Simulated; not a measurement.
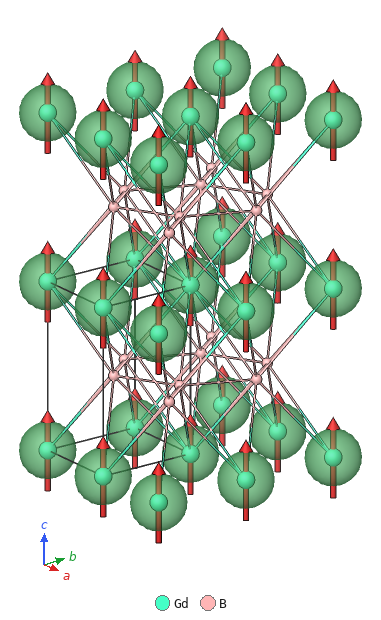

GdB₂. Isosurface of the size of the magnetisation density at 1.5 e/Å³ (green), with the spin moments of the magnetic sites as arrows; seen slightly off an axis.

Space group P6/mmm; started from the AlB2 prototype.

Theory: DFT PBE, spin-orbit coupling, plane waves, PAW.

Core electrons are frozen (PAW), and the valence fields are smoothed inside the atomic spheres.

Describe the magnetic structure.

Answer. Spin moments: Gd 6.7 μB. There is one magnetic site in the cell, along [0 0 1] of the cell.

Run time: the run behind this (3 atoms in its input, 2 SCF iterations) took 56 s of wall time on 4 threads of Arm Neoverse V1, with a peak memory of 0.93 GiB. The host was shared, so the time is rough. The program was a development build.
